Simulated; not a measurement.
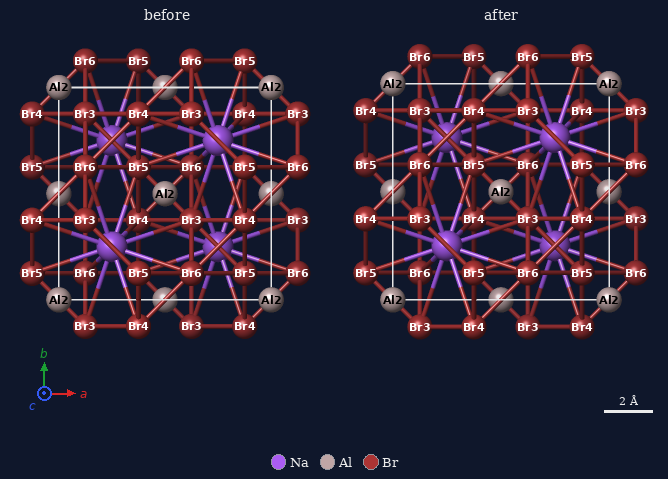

The structure of solid NaAlBr4 (built on the NdInCu4-216 type type) before (left) and after (right) a relaxation, at one scale.

Style: ball-and-stick. Shown: the conventional cell (4 times the calculation's cell), along the c axis. Lengths and directions refer to the drawn axes.

These are results of DFT, r2SCAN+rVV10, plane waves, PAW, not measurements.

Input
```yaml
crystal:
  lattice:
    - [0.0, 4.4672448916, 4.4672448916]
    - [4.4672448916, 0.0, 4.4672448916]
    - [4.4672448916, 4.4672448916, 0.0]
  atoms:
    - { symbol: Na, position: [0.25, 0.25, 0.25] }
    - { symbol: Al, position: [0.0, 0.0, 0.0] }
    - { symbol: Br, position: [0.6249436361, 0.6249436361, 0.6249436361] }
    - { symbol: Br, position: [0.6249436361, 0.6249436361, 0.1251690916] }
    - { symbol: Br, position: [0.6249436361, 0.1251690916, 0.6249436361] }
    - { symbol: Br, position: [0.1251690916, 0.6249436361, 0.6249436361] }
kpoints:
  mp_grid: { grid: [4, 4, 4] }
hamiltonian:
  xc: r2scan
  dispersion: rvv10
scf:
  occupations: { method: fermi_dirac, width: 0.03 }
relax:
  f_tol: 0.01
  cell: {}
  max_steps: 120
output:
  write_density: true
  write_potential: true
  elf: true
  volumetric_format: npy
```

Run as
```bash
dft run input.yaml --threads 2 --pin off --max-ram 2211MiB --backend cpu --events-out ev --progress --plain --runs-dir out
```

**What changed between the two?**

No atom moves by more than 0.005 Å relative to the cell. Cell: a = b = c 8.934 → 9.098 Å (+1.8 %). Volume +5.6 %. Near-neighbour distances that change, for instance: Na1–Br3 3.704 → 3.771 Å, Br3–Br4 3.160 → 3.219 Å. The space group stays F-43m (No. 216). The energy falls by 6.5 meV per atom in 3 accepted moves (4 points after the start). The largest force component goes from 0.0075 to 0.0012 eV/Å. Pressure: 1.31 GPa at the start and 0.00 GPa at the end. At 1 point the geometry stayed and the basis and grid were re-selected for the new cell (energy shift of 0.2 meV per atom at most each time). The run took 50 s on 2 threads of Arm Neoverse V2 (shared host), peak memory 1 GiB.
